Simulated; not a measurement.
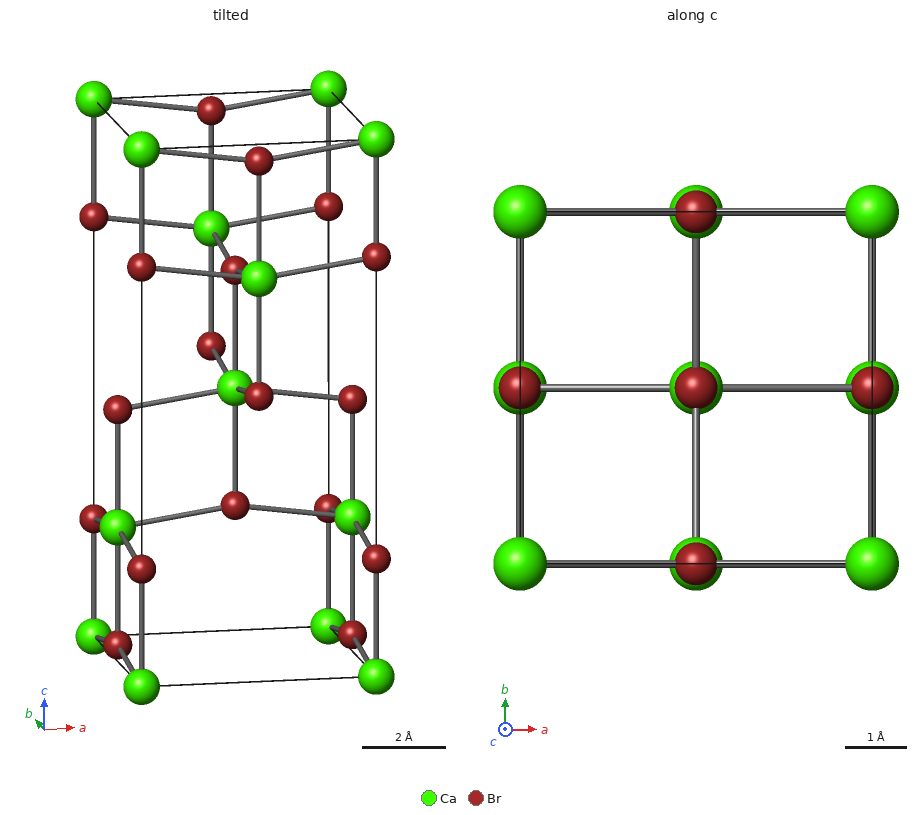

A ball-and-stick rendering, viewed slightly off an axis and along the c axis. One conventional unit cell is outlined, and atoms on its boundary appear in each equivalent place.

CaBr2, anatase, space group I4_1/amd (No. 141), a = 5.789 Å, b = 5.789 Å, c = 13.296 Å, α = 90.00°, β = 90.00°, γ = 90.00°. Provenance: a structure type filled with these elements by a generator (whether the compound takes this form wasn't checked). Earlier steps of the study may have refined or changed the cell and positions. It went into a calculation with the program.

This one geometry was computed with an electronic-structure code (DFT, plane waves, PAW) at three levels of theory: r2SCAN, PBE and LDA.

Q: Which level gives the highest pressure at this volume, and what does that say about its equilibrium volume?

A: Highest: PBE (0.0 GPa), which points to the largest equilibrium volume. Lowest, with the smallest volume: LDA (-2.6 GPa). Levels within 0.5 GPa of each other can't be told apart.

Q: How does the band gap change with the level of theory?

A: LDA: a gap of 4.30 eV, indirect; PBE: a gap of 4.68 eV, indirect; r2SCAN: a gap of 5.29 eV, indirect.

Q: Collect the results in a table.

A:
| level | cutoff (eV) | k-mesh of the run's cell | gap (eV) | pressure (GPa) |
| --- | --- | --- | --- | --- |
| r2SCAN | 500 | 6×6×6 | 5.29 | -0.6 |
| PBE | 420 | 6×6×6 | 4.68 | 0.0 |
| LDA | 420 | 6×6×6 | 4.30 | -2.6 |

Gaps are taken on the k-mesh or band path of each run.

Wall time of the runs with 6 atoms in the input: LDA single point, 94 s; PBE single point, 95 s; r2SCAN single point, 2.7 min. They ran on one thread of Arm Neoverse V2. Launch command: `dft run input.yaml --threads 1 --pin off --max-ram 2560MiB --backend cpu --events-out ev --progress --plain --runs-dir out`. This isn't a like-for-like benchmark. The hosts were shared, and the program was a development build.
